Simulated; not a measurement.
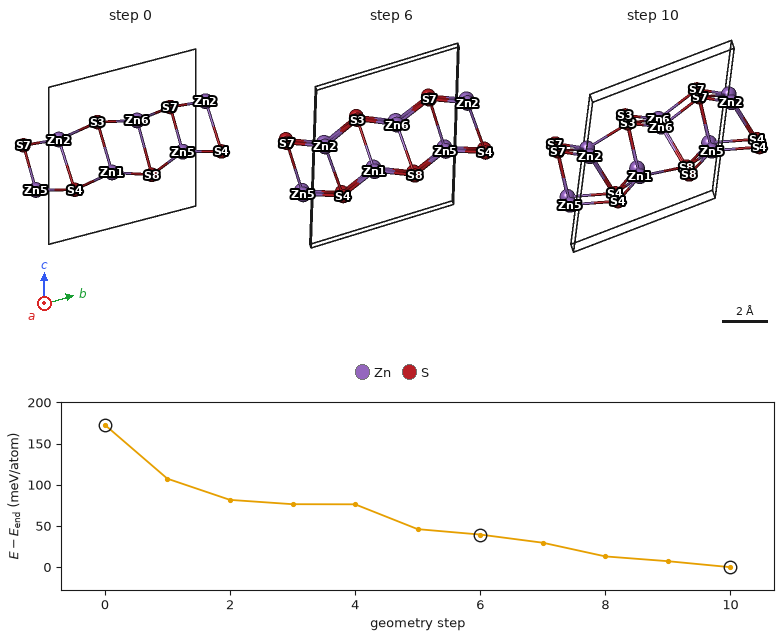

Frames of a relaxation of a crystal of ZnS (built on the HgF-139 type type), marked on the history of the run. A ball-and-stick model of the cell of the calculation, reduced to other axes, seen along the a axis. Lengths and directions refer to the drawn axes.

Case: shaken.

Computed with DFT, PBEsol, plane waves, PAW.

Input file:
```yaml
crystal:
  lattice:
    - [-3.7088120465, 3.3567669764, 13.768928562]
    - [1.6290046154, -1.7537388078, 6.8468628735]
    - [1.8492240818, 1.7485568664, -6.9033482527]
  atoms:
    - { symbol: Zn, position: [0.430913749, 0.834590416, 0.0490144642] }
    - { symbol: Zn, position: [0.0679324646, 0.2072291727, -0.0059518815] }
    - { symbol: S, position: [0.3314964951, 0.6275690893, -0.0120744704] }
    - { symbol: S, position: [0.1763036902, 0.3374699679, -0.005296045] }
    - { symbol: Zn, position: [0.9118303169, 0.7986202643, -0.0100964565] }
    - { symbol: Zn, position: [0.6011778972, 0.1283993734, -0.0270312054] }
    - { symbol: S, position: [0.8275378946, 0.6360149889, -0.0363973861] }
    - { symbol: S, position: [0.7014468365, 0.3532869458, 0.0276122943] }
kpoints:
  mp_grid: { grid: [8, 8, 8] }
hamiltonian:
  xc: pbesol
scf:
  occupations: { method: fermi_dirac, width: 0.05 }
relax:
  f_tol: 0.01
  cell: {}
  max_steps: 120
```

Run as
```bash
dft run input.yaml --threads 2 --pin off --max-ram 2211MiB --backend cpu --events-out ev --progress --plain --runs-dir out
```

Q: What happens along the run?

A: The run was cut off at its time limit before the relaxation converged, so the last structure is only a point on the way. S4 moves most relative to the cell: 1.00 Å roughly along [−3 2 −1]. Largest moves by element: S 1.00 Å, Zn 0.93 Å. The volume changes by −6.3 %, with a 3.479 → 3.688 Å (+6.0 %), b 6.854 → 6.846 Å (−0.1 %), c 7.253 → 6.881 Å (−5.1 %), α 75.7° → 62.0°, β 77.9° → 88.0°, γ 89.8° → 89.5°. Some distances before and after: Zn6–S7 2.317 → 3.565 Å, Zn2–S3 2.463 → 3.575 Å, S4–Zn5 2.475 → 3.482 Å, Zn1–S8 2.571 → 3.513 Å. Near contacts open, among them: S4–Zn5 (2.47 → 3.48 Å), Zn1–S8 (2.57 → 3.51 Å), Zn2–S3 (2.46 → 3.57 Å), Zn6–S7 (2.32 → 3.57 Å). Among the angles between lasting bonds that change: Zn2–S7–Zn6 171.6° → 136.3°, S4–Zn2–S7 91.0° → 126.1°, S3–Zn2–S7 169.3° → 139.1°. The space group stays P1 (No. 1). The energy falls by 173 meV per atom in 10 geometry steps. The largest force component goes from 3.2 to 0.56 eV/Å. The pressure goes from 3.10 to 0.07 GPa. From step 0 to 6: S4 moves most (0.58 Å), volume +0.2 %, energy −133 meV per atom. From step 6 to 10: Zn1 moves most (0.64 Å), volume −6.5 %, energy −39.6 meV per atom.

```json
{"step": "0", "E − E(0), meV/atom": "0.00", "largest force component, eV/Å": "3.2378", "pressure, GPa": "3.10", "volume, Å³/atom": "20.453"}
{"step": "1", "E − E(0), meV/atom": "-65.39", "largest force component, eV/Å": "1.3277", "pressure, GPa": "1.11", "volume, Å³/atom": "20.355"}
{"step": "2", "E − E(0), meV/atom": "-91.12", "largest force component, eV/Å": "0.0817", "pressure, GPa": "0.04", "volume, Å³/atom": "20.398"}
{"step": "3", "E − E(0), meV/atom": "-96.37", "largest force component, eV/Å": "0.3109", "pressure, GPa": "-0.11", "volume, Å³/atom": "20.473"}
{"step": "4", "E − E(0), meV/atom": "-96.51", "largest force component, eV/Å": "0.4778", "pressure, GPa": "0.58", "volume, Å³/atom": "20.526"}
{"step": "5", "E − E(0), meV/atom": "-126.66", "largest force component, eV/Å": "0.3419", "pressure, GPa": "0.28", "volume, Å³/atom": "20.646"}
{"step": "6", "E − E(0), meV/atom": "-133.24", "largest force component, eV/Å": "0.2276", "pressure, GPa": "0.49", "volume, Å³/atom": "20.495"}
{"step": "7", "E − E(0), meV/atom": "-143.15", "largest force component, eV/Å": "0.2263", "pressure, GPa": "-0.42", "volume, Å³/atom": "20.348"}
{"step": "8", "E − E(0), meV/atom": "-159.77", "largest force component, eV/Å": "0.3027", "pressure, GPa": "-0.48", "volume, Å³/atom": "19.854"}
{"step": "9", "E − E(0), meV/atom": "-165.58", "largest force component, eV/Å": "0.2964", "pressure, GPa": "-0.75", "volume, Å³/atom": "19.565"}
{"step": "10", "E − E(0), meV/atom": "-172.86", "largest force component, eV/Å": "0.5627", "pressure, GPa": "0.07", "volume, Å³/atom": "19.158"}
```

Run time: a run of the PBEsol relaxation behind this (8 atoms in its input) was stopped at its time limit after 25 min of wall time on 2 threads of Arm Neoverse V1, with a peak memory of 1.6 GiB. The host was shared, and the program was a development build.
